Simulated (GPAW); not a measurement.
# GaAs (Fm-3m) in GPAW: convergence with k mesh

Aim: find how far k mesh must go before the results for GaAs settle, at LDA. This setting moves, with any that are tied to it; all else stays.

Everything below comes from runs of GPAW 26.7.0. Logs are shortened: lines on timing, memory, paths and dates and some standing lists are left out, and cuts for length are marked. The log counts tension as positive stress, the text compression.

**1. The structure**

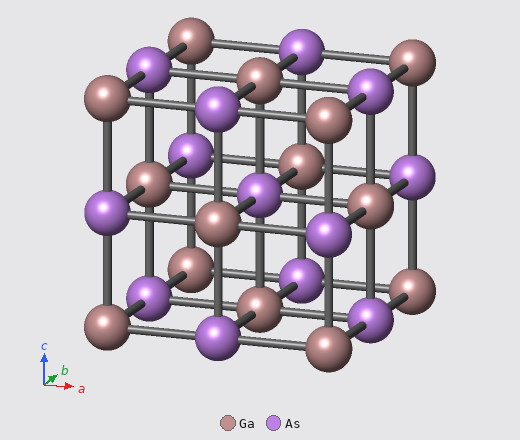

The structure, seen slightly off an axis (gallium pink, arsenic purple).

The cell was built by a generator and needn't be a form met in nature.

**2. With k mesh 2 × 2 × 2**

File run.py:

```python
from ase.dft.bandgap import bandgap
from ase.io import read, write
from ase.units import GPa
from gpaw import GPAW, PW

atoms = read('POSCAR')

calc = GPAW(mode=PW(600),
            xc='LDA',
            kpts={'size': (2, 2, 2), 'gamma': True},
            occupations={'name': 'fermi-dirac', 'width': 0.05},
            nbands=11,
            convergence={'density': 1e-05, 'energy': 1e-05},
            maxiter=100,
            txt='gpaw.txt')
atoms.calc = calc
energy = atoms.get_potential_energy()
forces = atoms.get_forces()
stress = atoms.get_stress()
calc.write('gs.gpw')
write('result.traj', atoms)
print(f'Energy: {energy:.6f} eV')
print('Forces (eV/A):')
print(forces.round(4))
print('Stress (GPa):', (stress / GPa).round(3))
print('Fermi level:', round(calc.get_fermi_level(), 4), 'eV')
print(f'Gap: {bandgap(calc)[0]:.4f} eV, direct: {bandgap(calc, direct=True)[0]:.4f} eV')
```

File POSCAR:

```
GaAs
1.0
    0.0000000000      2.6958900000      2.6958900000
    2.6958900000      0.0000000000      2.6958900000
    2.6958900000      2.6958900000      0.0000000000
Ga As
1 1
Direct
    0.0000000000      0.0000000000      0.0000000000
    0.5000000000      0.5000000000      0.5000000000
```

Potentials or basis: the program's PAW data sets (release 1.2.1) made for this functional, pw.

Command:

```
> OMP_NUM_THREADS=1 python run.py
```

Run time: 3.1 s. Hardware: 1 thread of Intel Xeon Platinum 8375C at 2.90GHz (Ice Lake), shared host; peak memory 0.13 GiB.

What came out:

- Free energy: -7.0450 eV
- Pressure: 12.8 GPa
- Band gap on the k mesh: none (metal or under the smearing width)

**3. With k mesh 3 × 3 × 3**

Changes to run.py since step 2:

```diff
@@ -9,3 +9,3 @@
             xc='LDA',
-            kpts={'size': (2, 2, 2), 'gamma': True},
+            kpts={'size': (3, 3, 3), 'gamma': True},
             occupations={'name': 'fermi-dirac', 'width': 0.05},
```

POSCAR is that of step 2.

Potentials or basis: the program's PAW data sets (release 1.2.1) made for this functional, pw.

Command:

```
> OMP_NUM_THREADS=1 python run.py
```

Run time: 3.3 s. Hardware: 1 thread of Intel Xeon Platinum 8375C at 2.90GHz (Ice Lake), shared host; peak memory 0.14 GiB.

Results:

- Free energy: -8.3386 eV
- Pressure: -0.5 GPa
- Band gap on the k mesh: none (metal or under the smearing width)

**4. With k mesh 4 × 4 × 4**

Changes to run.py since step 3:

```diff
@@ -9,3 +9,3 @@
             xc='LDA',
-            kpts={'size': (3, 3, 3), 'gamma': True},
+            kpts={'size': (4, 4, 4), 'gamma': True},
             occupations={'name': 'fermi-dirac', 'width': 0.05},
```

POSCAR is that of step 3.

Command:

```
> OMP_NUM_THREADS=1 python run.py
```

Run time: 4.3 s. Hardware: 1 thread of Intel Xeon Platinum 8375C at 2.90GHz (Ice Lake), shared host; peak memory 0.14 GiB.

Results:

| Property | Result |
| --- | --- |
| Free energy | -8.6511 eV |
| Pressure | -2.1 GPa |
| Band gap on the k mesh | none (metal or under the smearing width) |

**5. With k mesh 5 × 5 × 5**

Changes to run.py since step 4:

```diff
@@ -9,3 +9,3 @@
             xc='LDA',
-            kpts={'size': (4, 4, 4), 'gamma': True},
+            kpts={'size': (5, 5, 5), 'gamma': True},
             occupations={'name': 'fermi-dirac', 'width': 0.05},
```

POSCAR is that of step 4.

Command:

```
> OMP_NUM_THREADS=1 python run.py
```

Wall time 4.7 s (1 thread of Intel Xeon Platinum 8375C at 2.90GHz (Ice Lake), shared host); peak memory 0.14 GiB.

Results (log left out):

```yaml
Free_energy: -8.9771 eV
Pressure: -4.7 GPa
Band_gap_on_the_k_mesh: none (metal or under the smearing width)
```

**6. With k mesh 6 × 6 × 6**

Changes to run.py since step 5:

```diff
@@ -9,3 +9,3 @@
             xc='LDA',
-            kpts={'size': (5, 5, 5), 'gamma': True},
+            kpts={'size': (6, 6, 6), 'gamma': True},
             occupations={'name': 'fermi-dirac', 'width': 0.05},
```

POSCAR is that of step 5.

Potentials or basis: the program's PAW data sets (release 1.2.1) made for this functional, pw.

Command:

```
> OMP_NUM_THREADS=1 python run.py
```

Run time: 5.8 s. Hardware: 1 thread of Intel Xeon Platinum 8375C at 2.90GHz (Ice Lake), shared host; peak memory 0.14 GiB.

Results (log left out):

* Free energy: -9.0655 eV
* Pressure: -5.2 GPa
* Band gap on the k mesh: none (metal or under the smearing width)

**7. With k mesh 7 × 7 × 7**

Changes to run.py since step 6:

```diff
@@ -9,3 +9,3 @@
             xc='LDA',
-            kpts={'size': (6, 6, 6), 'gamma': True},
+            kpts={'size': (7, 7, 7), 'gamma': True},
             occupations={'name': 'fermi-dirac', 'width': 0.05},
```

POSCAR is that of step 6.

Command:

```
> OMP_NUM_THREADS=1 python run.py
```

It took 7 s on 1 thread of Intel Xeon Platinum 8375C at 2.90GHz (Ice Lake), shared host; peak memory 0.14 GiB.

Results (log left out):

```
Free energy            : -9.0891 eV
Pressure               : -5.1 GPa
Band gap on the k mesh : none (metal or under the smearing width)
```

**8. With k mesh 8 × 8 × 8**

Changes to run.py since step 7:

```diff
@@ -9,3 +9,3 @@
             xc='LDA',
-            kpts={'size': (7, 7, 7), 'gamma': True},
+            kpts={'size': (8, 8, 8), 'gamma': True},
             occupations={'name': 'fermi-dirac', 'width': 0.05},
```

POSCAR is that of step 7.

Command:

```
> OMP_NUM_THREADS=1 python run.py
```

Run time: 9 s. Hardware: 1 thread of Intel Xeon Platinum 8375C at 2.90GHz (Ice Lake), shared host; peak memory 0.15 GiB.

It converged, with:

```yaml
Free_energy: -9.0735 eV
Pressure: -4.9 GPa
Band_gap_on_the_k_mesh: none (metal or under the smearing width)
```

**9. With k mesh 9 × 9 × 9**

Changes to run.py since step 8:

```diff
@@ -9,3 +9,3 @@
             xc='LDA',
-            kpts={'size': (8, 8, 8), 'gamma': True},
+            kpts={'size': (9, 9, 9), 'gamma': True},
             occupations={'name': 'fermi-dirac', 'width': 0.05},
```

POSCAR is that of step 8.

Potentials or basis: the program's PAW data sets (release 1.2.1) made for this functional, pw.

Command:

```
> OMP_NUM_THREADS=1 python run.py
```

Run time: 9.6 s. Hardware: 1 thread of Intel Xeon Platinum 8375C at 2.90GHz (Ice Lake), shared host; peak memory 0.15 GiB.

Results (log left out):

```
Free energy            : -9.0696 eV
Pressure               : -5.2 GPa
Band gap on the k mesh : none (metal or under the smearing width)
```

**10. With k mesh 11 × 11 × 11**

Changes to run.py since step 9:

```diff
@@ -9,3 +9,3 @@
             xc='LDA',
-            kpts={'size': (9, 9, 9), 'gamma': True},
+            kpts={'size': (11, 11, 11), 'gamma': True},
             occupations={'name': 'fermi-dirac', 'width': 0.05},
```

POSCAR is that of step 9.

Potentials or basis: the program's PAW data sets (release 1.2.1) made for this functional, pw.

Command:

```
> OMP_NUM_THREADS=1 python run.py
```

gpaw.txt:

```text
__  _  _
 | _ |_)|_||  |
 |__||  | ||/\| - 26.7.0

Input parameters:
  mode=PW(ecut=600.0),
  convergence={'density': 1e-05, 'energy': 1e-05},
  kpts=MonkhorstPack(size=(11, 11, 11), gamma=True),
  maxiter=100,
  nbands=11,
  occupations=Occupations(name='fermi-dirac', width=0.05),
  xc=XC(name='LDA')

Diagonalizing LCAO Hamiltonian
Converting LCAO to pw mode

               As

       Ga

Atoms  # Å, Bohr magnetons
|   | symbol |        x |        y |        z |    initial magnetic moments |
|---|--------|----------|----------|----------|-----------------------------|
| 0 |     Ga | 0.000000 | 0.000000 | 0.000000 | ( 0.0000,  0.0000,  0.0000) |
| 1 |     As | 2.695890 | 2.695890 | 2.695890 | ( 0.0000,  0.0000,  0.0000) |

Unit cell  # Å
| periodic |        x |        y |        z |  lengths |    angles |
|----------|----------|----------|----------|----------|-----------|
|      yes | 0.000000 | 2.695890 | 2.695890 | 3.812564 | 60.000000 |
|      yes | 2.695890 | 0.000000 | 2.695890 | 3.812564 | 60.000000 |
|      yes | 2.695890 | 2.695890 | 0.000000 | 3.812564 | 60.000000 |

Number of symmetries: 48
Symmetry operations  # r_c * U_cc + t_c -> r_c
|    | kind |            matrix            |
|----|------|------------------------------|
|  0 |  σ   |  1, 0, 0,  1, 0,-1,  1,-1, 0 |
|  1 |  C2  |  1, 0, 0,  1,-1, 0,  1, 0,-1 |
|  2 |  E   |  1, 0, 0,  0, 1, 0,  0, 0, 1 |
|  3 |  σ   |  1, 0, 0,  0, 0, 1,  0, 1, 0 |
|  4 |  C4  |  1, 0,-1,  1, 0, 0,  1,-1, 0 |
|  5 |  S6  |  1, 0,-1,  1,-1, 0,  1, 0, 0 |
|  6 |  σ   |  1, 0,-1,  0, 1,-1,  0, 0,-1 |
|  7 |  C3  |  1, 0,-1,  0, 0,-1,  0, 1,-1 |
|  8 |  S6  |  1,-1, 0,  1, 0, 0,  1, 0,-1 |
|  9 |  C4  |  1,-1, 0,  1, 0,-1,  1, 0, 0 |
| 10 |  C3  |  1,-1, 0,  0,-1, 1,  0,-1, 0 |
| 11 |  σ   |  1,-1, 0,  0,-1, 0,  0,-1, 1 |
| 12 |  σ   |  0, 1, 0,  1, 0, 0,  0, 0, 1 |
| 13 |  C4  |  0, 1, 0,  0, 1,-1, -1, 1, 0 |
| 14 |  C3  |  0, 1, 0,  0, 0, 1,  1, 0, 0 |
| 15 |  S6  |  0, 1, 0, -1, 1, 0,  0, 1,-1 |
| 16 |  C2  |  0, 1,-1,  1, 0,-1,  0, 0,-1 |
| 17 |  σ   |  0, 1,-1,  0, 1, 0, -1, 1, 0 |
| 18 |  S4  |  0, 1,-1,  0, 0,-1,  1, 0,-1 |
| 19 |  C4  |  0, 1,-1, -1, 1, 0,  0, 1, 0 |
| 20 |  C3  |  0, 0, 1,  1, 0, 0,  0, 1, 0 |
| 21 |  σ   |  0, 0, 1,  0, 1, 0,  1, 0, 0 |
| 22 |  S6  |  0, 0, 1,  0,-1, 1, -1, 0, 1 |
| 23 |  C4  |  0, 0, 1, -1, 0, 1,  0,-1, 1 |
| 24 |  S4  |  0, 0,-1,  1, 0,-1,  0, 1,-1 |
| 25 |  C3  |  0, 0,-1,  0, 1,-1,  1, 0,-1 |
| 26 |  C2  |  0, 0,-1,  0,-1, 0, -1, 0, 0 |
| 27 |  S6  |  0, 0,-1, -1, 0, 0,  0,-1, 0 |
| 28 |  S4  |  0,-1, 1,  1,-1, 0,  0,-1, 0 |
| 29 |  C4  |  0,-1, 1,  0, 0, 1, -1, 0, 1 |
| 30 |  C2  |  0,-1, 1,  0,-1, 0,  1,-1, 0 |
| 31 |  σ   |  0,-1, 1, -1, 0, 1,  0, 0, 1 |
| 32 |  C3  |  0,-1, 0,  1,-1, 0,  0,-1, 1 |
| 33 |  S6  |  0,-1, 0,  0, 0,-1, -1, 0, 0 |
| 34 |  S4  |  0,-1, 0,  0,-1, 1,  1,-1, 0 |
| 35 |  C2  |  0,-1, 0, -1, 0, 0,  0, 0,-1 |
| 36 |  C2  | -1, 1, 0,  0, 1, 0,  0, 1,-1 |
| 37 |  S6  | -1, 1, 0,  0, 1,-1,  0, 1, 0 |
| 38 |  S4  | -1, 1, 0, -1, 0, 1, -1, 0, 0 |
| 39 |  C3  | -1, 1, 0, -1, 0, 0, -1, 0, 1 |
| 40 |  S6  | -1, 0, 1,  0, 0, 1,  0,-1, 1 |
| 41 |  C2  | -1, 0, 1,  0,-1, 1,  0, 0, 1 |
| 42 |  C3  | -1, 0, 1, -1, 1, 0, -1, 0, 0 |
| 43 |  S4  | -1, 0, 1, -1, 0, 0, -1, 1, 0 |
| 44 |  C2  | -1, 0, 0,  0, 0,-1,  0,-1, 0 |
| 45 |  i   | -1, 0, 0,  0,-1, 0,  0, 0,-1 |
| 46 |  σ   | -1, 0, 0, -1, 1, 0, -1, 0, 1 |
| 47 |  C2  | -1, 0, 0, -1, 0, 1, -1, 1, 0 |

BZ-sampling:
  Number of BZ points: 1331
  Number of IBZ points: 56

  Monkhorst-Pack size: [11, 11, 11]
  Monkhorst-Pack shift: [0, 0, 0]

K-points  # in reciprocal-cell coordinates
|     |                                coordinates |     weight |
|-----|--------------------------------------------|------------|
|   0 | (  0.00000000,   0.00000000,   0.00000000) | 0.00075131 |
|   1 | (  0.09090909,   0.09090909,   0.00000000) | 0.00450789 |
|   2 | (  0.09090909,   0.09090909,   0.09090909) | 0.00601052 |
|   3 | (  0.18181818,   0.09090909,   0.09090909) | 0.00901578 |
|   4 | (  0.18181818,   0.18181818,   0.00000000) | 0.00450789 |
|   5 | (  0.18181818,   0.18181818,   0.09090909) | 0.01803156 |
|   6 | (  0.18181818,   0.18181818,   0.18181818) | 0.00601052 |
|   7 | (  0.27272727,   0.18181818,   0.09090909) | 0.01803156 |
|   8 | (  0.27272727,   0.18181818,   0.18181818) | 0.01803156 |
|   9 | (  0.27272727,   0.27272727,   0.00000000) | 0.00450789 |
| ... |                                            |            |
|  55 | (  0.45454545,   0.45454545,   0.45454545) | 0.00601052 |

Plane wave coefficients: 1326
Cutoff: 600.0 eV

Spin-components: 1 (collinear spins)
Bands:           11
Projectors:      10
Spin-degeneracy: 2
Datatype:        complex128

Parallelization:
  kpt:    1
  domain: 1
  band:   1

Density:
  Valence electrons: 8.0
  Components: 1
  Grid points: [24 24 24]
  Charge: 0.0  # |e|

Potential:
  Grid points: [24 24 24]

species:
  Ga:
    name:    Gallium
    Z:       31.0
    valence: 3
    core:    28
    charge:  0.0  # [|e|]
    compensation charges:
      type: gauss
      rc: 0.37  # [Å]
      lmax: 2
    cutoffs:
      filter: 2.06  # [Å]
      core: 4.17  # [Å]
    projectors
    | kind |    occ | energy [eV] | rcut [Å] |
    |------|--------|-------------|----------|
    |   4s |  2.000 |      -9.167 |    1.164 |
    |   4p |  1.000 |      -2.734 |    1.164 |
    |    s |        |      18.045 |    1.164 |
    |    p |        |      24.478 |    1.164 |
    |    d |        |       0.000 |    1.164 |

    Using partial waves for Ga as LCAO basis

  As:
    name:    Arsenic
    Z:       33.0
    valence: 5
    core:    28
    charge:  0.0  # [|e|]
    compensation charges:
      type: gauss
      rc: 0.33  # [Å]
      lmax: 2
    cutoffs:
      filter: 1.87  # [Å]
      core: 2.96  # [Å]
    projectors
    | kind |    occ | energy [eV] | rcut [Å] |
    |------|--------|-------------|----------|
    |   4s |  2.000 |     -14.691 |    1.058 |
    |   4p |  3.000 |      -5.342 |    1.058 |
    |    s |        |      12.520 |    1.058 |
    |    p |        |      21.869 |    1.058 |
    |    d |        |       0.000 |    1.058 |

    Using partial waves for As as LCAO basis

Reference energy: -114227.963927  # eV

eigensolver:
  PPCG
  Converge bands: occupied
  niter=2

density mixing:
  MSR1-Mixer
  Pratt-step length: 0.05
  Maximum mixing coefficient: 0.75
  Old densities: 10
  SVD Regularization: 0.005
  Good broyden scale: 1.0
  Trust region scale: 1.0
  Backstep threshold: 4.0
  History deletion threshold: 6.0
  Fourier metric: weight=20.0, sigma=0.015

occupation numbers:
  Fermi-Dirac:
    width: 0.0500  # eV

poisson solver:
  ecut: 4800.0  # eV

xc functional:
  name: None

convergence criteria:
- Maximum integral of absolute [dens]ity change: 1e-05 electrons / valence electron
- Maximum [total energy] change in last 3 cyles: 1e-05 eV / valence electron
- Maximum integral of absolute [eigenst]ate change: 4e-08 eV^2 / valence electron
maximum number of iterations: 100

SCF iterations
|iter     | |      energy | eigst |  dens |
|---------|-|-------------|-------|-------|
|iter:   1| |   -9.112922 | -0.94 |       |
|iter:   2| |   -9.103652 | -3.21 | -1.11 |
|iter:   3| |   -9.063573 | -2.93 | -1.15 |
|iter:   4| |   -9.063387 | -4.63 | -1.76 |
|iter:   5| |   -9.063339 | -5.31 | -2.25 |
|iter:   6| |   -9.063336c| -6.42 | -3.15 |
|iter:   7| |   -9.063336c| -7.99c| -4.31 |
|iter:   8| |   -9.063336c| -8.78c| -4.75 |
|iter:   9| |   -9.063336c| -9.97c| -6.10c|

Converged in 9 steps
Energy contributions relative to reference atoms: (reference = -114227.963927)

Energy contributions:
  Kinetic:          15.394295
  Coulomb:         -13.477331
  Zero:              0.007753
  External:          0.000000
  Xc:              -10.982777
  Entropy:          -0.010552
  Spinorbit:         0.000000
  ----------------------------
  Free energy:      -9.068612
  Extrapolated:     -9.063336

dipole moment: (-13.901994, -13.901994, -13.901994)  # |e|*Ang

Fermi level: 5.993
Eigenvalues  # (at kpt = [0.000, 0.000, 0.000])
| band index |      eig [eV] | occ [0-2] |
|------------|---------------|-----------|
|          0 |        -7.051 |     2.000 |
|          1 |         5.749 |     1.985 |
|          2 |         6.100 |     0.211 |
|          3 |         6.100 |     0.211 |
|          4 |         6.100 |     0.211 |
|          5 |        13.441 |     0.000 |
|          6 |        13.441 |     0.000 |
|          7 |        13.441 |     0.000 |
|          8 |        13.598 |     0.000 |
|          9 |        13.598 |     0.000 |
|         10 |        13.598 |     0.000 |

No gap
No difference between direct/indirect transitions

Forces  # eV/Ang
|       x |       y |       z |
|---------|---------|---------|
| 0.00000 | 0.00000 | 0.00000 |  # Ga   0
| 0.00000 | 0.00000 | 0.00000 |  # As   1

Stress tensor  # eV/Ang^3
|        x |        y |        z |
|----------|----------|----------|
| 0.032280 | 0.000000 | 0.000000 |
| 0.000000 | 0.032280 | 0.000000 |
| 0.000000 | 0.000000 | 0.032280 |

# Writing to gs.gpw (mode='')
```

stdout:

```text
Energy: -9.063336 eV
Forces (eV/A):
[[0. 0. 0.]
 [0. 0. 0.]]
Stress (GPa): [5.172 5.172 5.172 0.    0.    0.   ]
Fermi level: 5.9929 eV
Gap: 0.0000 eV, direct: 0.0000 eV
```

Wall time 14 s (1 thread of Intel Xeon Platinum 8375C at 2.90GHz (Ice Lake), shared host); peak memory 0.16 GiB.

What came out:

* Free energy: -9.0686 eV
* Pressure: -5.2 GPa
* Band gap on the k mesh: none (metal or under the smearing width)

**11. Summary**

```csv
k mesh,"energy less the tightest run, at zero smearing (meV/atom)",pressure (GPa),SCF cycles,CPU time (s),peak memory (GiB)
2 × 2 × 2,1027.29,12.85,9,3.1,0.13
3 × 3 × 3,379.48,-0.53,9,3.3,0.14
4 × 4 × 4,217.10,-2.15,9,4.3,0.14
5 × 5 × 5,49.27,-4.68,9,4.7,0.14
6 × 6 × 6,3.02,-5.21,9,5.8,0.14
7 × 7 × 7,-10.16,-5.13,9,7,0.14
8 × 8 × 8,-1.97,-4.93,9,9,0.15
9 × 9 × 9,-0.44,-5.17,9,9.6,0.15
11 × 11 × 11,0.00,-5.17,9,14,0.16
```

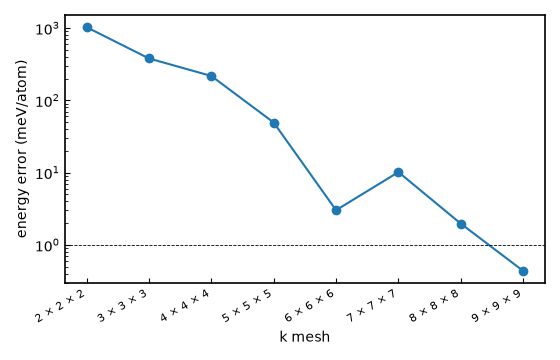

Size of the energy error against the tightest run, which is left out; errors under 0.01 meV/atom are drawn at 0.01, and the dashed line marks 1 meV/atom.

Against the tightest run, the energy stays within 1 meV/atom from 9 × 9 × 9 on; the pressure stays within 0.1 GPa from 9 × 9 × 9 on. Meshes of other sizes hit other points, so gaps and Fermi surfaces needn't settle smoothly. The tightest run that finished is the yardstick and may itself not be fully converged.
